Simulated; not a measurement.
## Run report: Gd2SeO2, geometry relaxation (part 2 of 2)

The same run, continued: Gd2SeO2 (P-3m1, 5 atoms in the cell); DFT PBEsol, scalar-relativistic, plane waves, PAW, spin-polarised; cutoff 420 eV, 9×9×4 k-mesh, Gaussian smearing of 0.02 eV, collinear spins. The structure was built on a prototype by a generator; it need not be a known phase.

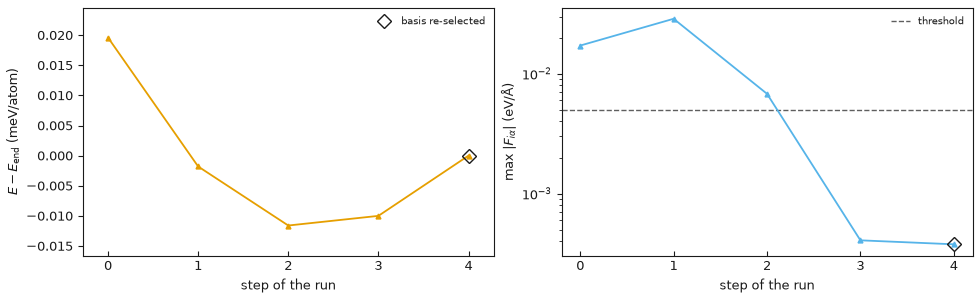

Fig. 1: Progress of the relaxation, step by step (the first geometry is step 0 here and step 1 in the log). No atom moves by more than 0.005 Å relative to the cell. The space group stays P-3m1 (No. 164). The energy falls by next to nothing (0.0 meV per atom) in 3 geometry steps. Largest force component: 0.017 eV/Å at the start, 0.00038 eV/Å at the end. Pressure: −0.06 GPa at the start and −0.01 GPa at the end. A last SCF at the same geometry on a re-selected plane-wave basis shifts the energy by +0.0 meV per atom.

```
basis re-selected at this cell: Δ(F+E_penalty+E_count) = +5.076e-5 eV, ΔP = -0.001 GPa vs the last step (what re-selecting the basis moved, of the pressure what is left beyond the Pulay correction that the steps carried, after the strain that the cell walked since its last selection, with what the two solves' SCF thresholds leave and, on support functions, any second-order correction that the steps lacked; it is no measure of the basis error at this ecutwfc). This SCF's stress stands 1.44e-2 GPa from its target on what of the cell is left free (relax.cell.stress_tol is 5.00e-2 GPa) and its largest allowed force component is 3.78e-4 eV/Å (relax.f_tol is 5.00e-3 eV/Å): within both
SCF converged after 4 iterations
Magnetization: 14.0000 μB (39.0000 up, 25.0000 down)
Absolute magnetization: 14.0062 μB (∫|ρ↑−ρ↓|, with the PAW one-centre terms)
Spin contamination: 0.0146 ħ² per cell (⟨S²⟩ above its minimum at these occupations)
Per-site moments (μB) at R_I (Å): [(6.780928063054856, 0.9454587047887111), (6.780928063054857, 0.9454587047887105), (0.006621742151549608, 0.9454587047887111), (0.006621742151549998, 0.9454587047887105), (0.01037213210012548, 1.2258854629082585)]
Free energy (F): -25012.388436 eV
Harris-Foulkes:  -25012.388436 eV  (|F-HF|=2.91e-11)
Internal energy: -25012.388436 eV  (E = F + TS)
E sigma→0 (E₀):  -25012.388436 eV
Fermi energy:    12.899557 eV
--- Per-component energies (eV) ---
  E_band       = -282.015278
  E_kinetic    = 1281.025194
  E_local      = -6641.021997  (includes V_loc(G=0)·N_el)
  E_nonlocal   = 86.493291
  E_hartree    = 2925.829764
  E_xc         = -717.276294
  E_vxc        = -796.416505  (∫ρ·V_xc dr)
  E_paw        = -14865.621307  (= ΣΔE_a)
  E_vpaw       = -63.759131  (= ΣTr[D̂ρ^β])
  E_aug_tail   = 0.004302  (compensation charges beyond the density's cutoff)
  E_ewald      = -7084.222757
  E_core_change = 2.401368  (= ΣΔE_core)
  E_smearing   = -0.000000  (= −TS)
  E_closure    = -0.000000  (closes the sum)
  Σ components = -25012.388436   (vs F -25012.388436, Δ=0.00e0)
--- Forces (eV/Å), atoms counted from 1 ---
  atom   1  Gd     0.00000000    -0.00000000    -0.00037757
  atom   2  Gd     0.00000000     0.00000000     0.00037757
  atom   3  O      0.00000000    -0.00000000    -0.00023888
  atom   4  O      0.00000000     0.00000000     0.00023888
  atom   5  Se     0.00000000    -0.00000000     0.00000000
  max |Σ_I F_I| component: 8.33e-17 eV/Å
--- Stress (GPa, compression-positive) ---
       -0.014444       0.000000      -0.000000
        0.000000      -0.014444       0.000000
        0.000000       0.000000       0.004484
  P = ⅓ Tr σ = -0.0081 GPa (-0.081 kbar)
--- Band table (eV; the first three rows and the last of 86) ---
  k-point 0 ↑: bands = ["-34.0255", "-34.0238", "-34.0238", "-34.0000", "-34.0000", "-31.5719", "-31.5293", "-9.7740", "-8.9627", "-8.9627", "-8.8757", "-8.8755", "-8.8755", "-5.1431", "-4.9358", "0.2903", "7.8384", "7.8384", "7.9398", "7.9874", "8.1163", "8.1163", "8.8188", "8.9327", "8.9327", "8.9562", "8.9860", "8.9860", "9.0137", "9.0175", "9.1084", "9.1127", "9.1127", "9.2774", "9.2774", "9.5310", "11.4448", "12.1261", "12.1261", "14.5099", "15.6919", "15.6919", "16.3738", "17.2732", "17.2732", "17.3451", "18.5978", "18.5978"]
  k-point 1 ↑: bands = ["-34.0255", "-34.0238", "-34.0238", "-34.0000", "-34.0000", "-31.5711", "-31.5301", "-9.7463", "-8.9621", "-8.9621", "-8.9201", "-8.8761", "-8.8761", "-5.1432", "-4.8944", "0.2316", "7.8049", "7.8049", "7.8608", "8.1407", "8.1407", "8.2419", "8.7782", "8.9408", "8.9408", "8.9544", "8.9922", "8.9922", "9.0137", "9.0174", "9.0583", "9.0663", "9.0663", "9.3066", "9.3066", "9.7208", "11.0216", "12.1908", "12.1908", "14.8211", "15.8784", "15.8784", "16.4436", "16.9168", "16.9168", "17.4562", "18.4568", "18.4568"]
  k-point 2 ↑: bands = ["-34.0255", "-34.0238", "-34.0238", "-34.0000", "-34.0000", "-31.5703", "-31.5309", "-9.7157", "-8.9670", "-8.9615", "-8.9615", "-8.8767", "-8.8767", "-5.1431", "-4.8530", "0.1730", "7.7755", "7.7755", "7.8356", "8.1606", "8.1606", "8.5622", "8.6193", "8.9522", "8.9533", "8.9533", "9.0096", "9.0096", "9.0138", "9.0143", "9.0143", "9.0173", "9.0211", "9.3250", "9.3250", "10.2006", "10.3259", "12.2602", "12.2602", "15.2334", "16.1593", "16.2443", "16.2443", "16.4244", "16.4244", "17.9716", "18.3019", "18.3019"]
  k-point 42 ↓: bands = ["-34.0247", "-34.0233", "-34.0233", "-33.9988", "-33.9988", "-28.5002", "-28.5002", "-8.3643", "-8.3643", "-7.1827", "-7.0337", "-6.7895", "-6.7895", "-3.4897", "-3.4897", "0.7774", "7.9569", "7.9569", "8.4333", "9.0824", "9.0824", "9.9243", "10.1345", "10.5438", "10.5438", "13.9155", "14.0511", "14.0511", "14.0663", "14.1491", "14.1491", "14.1819", "14.1819", "14.1991", "14.2546", "14.3715", "14.3715", "14.4372", "14.4372", "15.5383", "16.1484", "17.4753", "17.4753", "18.8538", "19.4220", "19.4220", "19.7696", "19.7696"]
--- Relaxed structure (4 steps of the walk, 4 accepted, 1 SCFs on fresh bases) ---
  F+E_penalty+E_count = -25012.38843568 eV   max|allowed force component| = 3.776e-4 eV/Å   (the final SCF, on the basis selected at the relaxed cell)
  cell:  # Å, volume = 87.5438 Å³
    - [3.8518525688549876, 0.0, 0.0]
    - [-1.9259262844274938, 3.3358021762607684, -4.052837238732142e-33]
    - [0.0, -8.268140668901992e-33, 6.813267380890977]
  atoms:
    - { symbol: Gd, position: [0.3333333333333333, 0.6666666666666666, 0.28934151685701376] }
    - { symbol: Gd, position: [0.6666666666666666, 0.3333333333333333, 0.7106584831429863] }
    - { symbol: O, position: [0.3333333333333333, 0.6666666666666666, 0.6257470876917162] }
    - { symbol: O, position: [0.6666666666666666, 0.3333333333333333, 0.374252912308284] }
    - { symbol: Se, position: [2.9298300033879746e-35, 5.193352562359329e-35, -4.118046071574423e-84] }
--- Löwdin populations: 5 sites ---
  site symbol       q [e]    m [muB]
     0     Gd     17.2169     6.9679
     1     Gd     17.2169     6.9679
     2      O      6.5624     0.0200
     3      O      6.5624     0.0200
     4     Se     16.3421     0.0212
  spilling = 0.001554 (of n_electrons = 64.000000)
--- Occupation matrices: 2 shells (Löwdin-built; ε = 2.00e-2, provisional) ---
  Gd0 f_4F: site group C3v (3m)
  Gd0 f_4F up     Tr n = 6.9926  λ = 0.997 0.999 0.999 0.999 0.999 0.999 1.000  [7× z3 0.14 E(0.57)]
  Gd0 f_4F dn     Tr n = 0.1394  λ = 0.014 0.015 0.015 0.015 0.022 0.022 0.035  [7× z3 0.14 E(0.57)]
  Gd1 f_4F: site group C3v (3m)
  Gd1 f_4F up     Tr n = 6.9926  λ = 0.997 0.999 0.999 0.999 0.999 0.999 1.000  [7× z3 0.14 E(0.57)]
  Gd1 f_4F dn     Tr n = 0.1394  λ = 0.014 0.015 0.015 0.015 0.022 0.022 0.035  [7× z3 0.14 E(0.57)]
  Tr n, λ and their labels are of the run-group-symmetrised matrices; stabiliser: 12 of 24 elements of G0×{1,Θ} (closed), max defect 4.1e-15 at τ = 4.2e-3
```

File populations.tsv
```
# site	symbol	l	j	q_up	q_dn
# orbitals = lowdin
# n_electrons = 64.000000
# spilling = 0.001554
# projection_atom_Gd: [Kr 4d10] 4f7 5s2 5p6 5d1 6s2
0	Gd	0_5S	-	0.983386	0.985186
0	Gd	0_6S	-	0.194178	0.181210
0	Gd	1_5P	-	2.988106	2.982760
0	Gd	2_5D	-	0.934113	0.835866
0	Gd	3_4F	-	6.992625	0.139446
1	Gd	0_5S	-	0.983386	0.985186
1	Gd	0_6S	-	0.194178	0.181210
1	Gd	1_5P	-	2.988106	2.982760
1	Gd	2_5D	-	0.934113	0.835866
1	Gd	3_4F	-	6.992625	0.139446
2	O	0_2S	-	0.841371	0.841576
2	O	1_2P	-	2.449815	2.429598
3	O	0_2S	-	0.841371	0.841576
3	O	1_2P	-	2.449815	2.429598
4	Se	0_4S	-	0.837950	0.838168
4	Se	1_4P	-	2.343788	2.322371
4	Se	2_3D	-	4.999916	4.999909
```

Trajectory as extended XYZ (Å, eV, eV/Å), 5 frames, from step=1 to step=5
```
5
Lattice="3.8539 0.0000 0.0000 -1.9270 3.3376 0.0000 0.0000 0.0000 6.8090" Properties=species:S:1:pos:R:3:forces:R:3 step=1 energy=-25012.38834 pressure_GPa=-0.06
Gd    0.0000    2.2251    1.9700    0.0000   0.0000   0.0065
Gd    1.9270    1.1125    4.8390    0.0000   0.0000  -0.0065
O     0.0000    2.2251    4.2594    0.0000   0.0000   0.0172
O     1.9270    1.1125    2.5496    0.0000   0.0000  -0.0172
Se    0.0000    0.0000    0.0000    0.0000   0.0000   0.0000
5
Lattice="3.8522 0.0000 0.0000 -1.9261 3.3361 0.0000 0.0000 0.0000 6.8122" Properties=species:S:1:pos:R:3:forces:R:3 step=2 energy=-25012.38845 pressure_GPa=0.02
Gd    0.0000    2.2240    1.9724    0.0000   0.0000  -0.0287
Gd    1.9261    1.1120    4.8398    0.0000   0.0000   0.0287
O     0.0000    2.2240    4.2628    0.0000   0.0000  -0.0033
O     1.9261    1.1120    2.5494    0.0000   0.0000   0.0033
Se    0.0000    0.0000    0.0000    0.0000   0.0000   0.0000
5
Lattice="3.8521 0.0000 0.0000 -1.9260 3.3360 0.0000 0.0000 0.0000 6.8119" Properties=species:S:1:pos:R:3:forces:R:3 step=3 energy=-25012.38849 pressure_GPa=0.01
Gd    0.0000    2.2240    1.9713    0.0000   0.0000  -0.0068
Gd    1.9260    1.1120    4.8407    0.0000   0.0000   0.0068
O     0.0000    2.2240    4.2623    0.0000   0.0000   0.0025
O     1.9260    1.1120    2.5496    0.0000   0.0000  -0.0025
Se    0.0000    0.0000    0.0000    0.0000   0.0000   0.0000
5
Lattice="3.8519 0.0000 0.0000 -1.9259 3.3358 0.0000 0.0000 0.0000 6.8133" Properties=species:S:1:pos:R:3:forces:R:3 step=4 energy=-25012.38849 pressure_GPa=-0.01
Gd    0.0000    2.2239    1.9714    0.0000   0.0000  -0.0004
Gd    1.9259    1.1119    4.8419    0.0000   0.0000   0.0004
O     0.0000    2.2239    4.2634    0.0000   0.0000  -0.0002
O     1.9259    1.1119    2.5499    0.0000   0.0000   0.0002
Se    0.0000    0.0000    0.0000    0.0000   0.0000   0.0000
5
Lattice="3.8519 0.0000 0.0000 -1.9259 3.3358 0.0000 0.0000 0.0000 6.8133" Properties=species:S:1:pos:R:3:forces:R:3 step=5 energy=-25012.38844 pressure_GPa=-0.01
Gd    0.0000    2.2239    1.9714    0.0000   0.0000  -0.0004
Gd    1.9259    1.1119    4.8419    0.0000   0.0000   0.0004
O     0.0000    2.2239    4.2634    0.0000   0.0000  -0.0002
O     1.9259    1.1119    2.5499    0.0000   0.0000   0.0002
Se    0.0000    0.0000    0.0000    0.0000   0.0000   0.0000
```

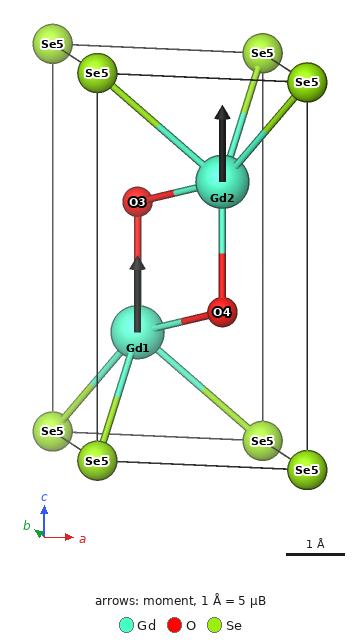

Fig. 2: Magnetic moments of the sites as black arrows (ball-and-stick view of the cell of the calculation, seen slightly off an axis; atoms are numbered from 1 in the order of the input); small moments hardly show. The run is collinear, so the axis drawn is arbitrary. Site moments: Gd1, Gd2 (6.78 μB). They are counted near the atoms and needn't add up to the moment of the cell.

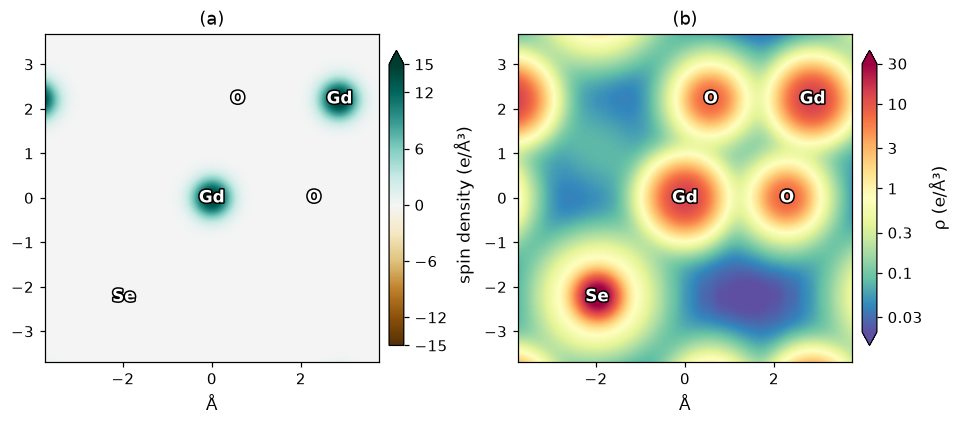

Fig. 3: (a) magnetisation density (up minus down); (b) valence pseudo-density on the (110) plane of the conventional cell. Atoms in the plane: Gd, O and Se. Gd–O (2.29 Å): ρ is about 0.51 e/Å³ halfway. Gd–Se (2.97 Å): the density is about 0.23 e/Å³ at the midpoint. Away from the nuclei the density in this plane falls to 0.02 e/Å³ at its lowest. The cell of the calculation (5 atoms) carries 14.0 μB net. Core electrons are frozen (PAW), so the fields are smoothed inside the atomic spheres.

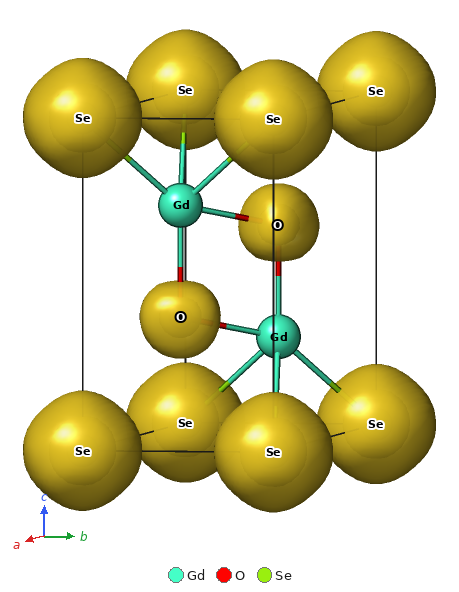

Fig. 4: Isosurface of the electron localisation function at 0.75 (yellow), seen at an oblique angle. Core shells and regions of very low density are left out. Sticks mark near contacts. The outline is the cell set on symmetry axes. Values along the shortest contacts: Gd–O (2.29 Å): the ELF peaks at about 0.85 in the valence shell of O, 0.6 Å from its nucleus, and drops to about 0.15 between the two atoms. Gd–Se (2.97 Å): the ELF peaks at about 0.80 in the valence shell of Se, 0.9 Å from its nucleus, and drops to about 0.15 between the two atoms, as expected for ionic bonding with no shared pair.

The run was set up as follows.

Input file
```yaml
crystal:
  lattice:
    - [3.8539365184, 0.0, 0.0]
    - [-1.9269682592, 3.3376069295, 0.0]
    - [0.0, 0.0, 6.8090085945]
  atoms:
    - { symbol: Gd, position: [0.3333333333, 0.6666666667, 0.2893236743], spin: 7.46 }
    - { symbol: Gd, position: [0.6666666667, 0.3333333333, 0.7106763257], spin: 7.46 }
    - { symbol: O, position: [0.3333333333, 0.6666666667, 0.6255535177] }
    - { symbol: O, position: [0.6666666667, 0.3333333333, 0.3744464823] }
    - { symbol: Se, position: [0.0, 0.0, 0.0] }
basis:
  ecutwfc: 420
kpoints:
  mp_grid: { grid: [9, 9, 4] }
hamiltonian:
  xc: pbesol
scf:
  occupations: { method: gaussian, width: 0.02 }
  lower_state_search: "off"
output:
  forces: true
  stress: true
  eigenvalues: true
  populations: true
  hubbard: { sites: [{ species: Gd, l: f }] }
  write_density: true
  write_potential: true
  elf: true
  volumetric_format: npy
magnetization:
  spin_polarized: true
relax:
  adjacent_minimum: "off"
  f_tol: 0.005
  max_steps: 80
  cell: { stress_tol: 0.05 }
```

Command:
```bash
dft run input.yaml --threads 8 --pin off --max-ram 14336MiB --backend cpu --events-out ev --progress --plain --runs-dir out
```

Key numbers

| quantity | value |
| --- | --- |
| outcome | converged |
| space group (tolerance 0.01 Å) | P-3m1 (164) |
| electrons treated | 64 |
| free energy | −25012.3884 eV |
| Fermi energy | 12.900 eV |
| gap on the k-point mesh | 1.28 eV |
| net moment of the cell | 14.00 μB |
| integrated absolute moment | 14.01 μB |
| pressure | −0.01 GPa |
| final volume | 87.54 Å³ |
| largest force (length of the vector) at the end | under 0.001 eV/Å |
| final cell | a = 3.852 Å, b = 3.852 Å, c = 6.813 Å, α = 90.00°, β = 90.00°, γ = 120.00° |
| hardware | 8 threads of Arm Neoverse V1, 24 GiB of memory available, shared host |
| wall time | 17 s (CPU time 2.1 min) |
| peak memory | 0.72 GiB |

Remarks

The electronic state found may not be the lowest one. Semilocal DFT without U tends to delocalise the f electrons of such compounds and to underestimate the gap.
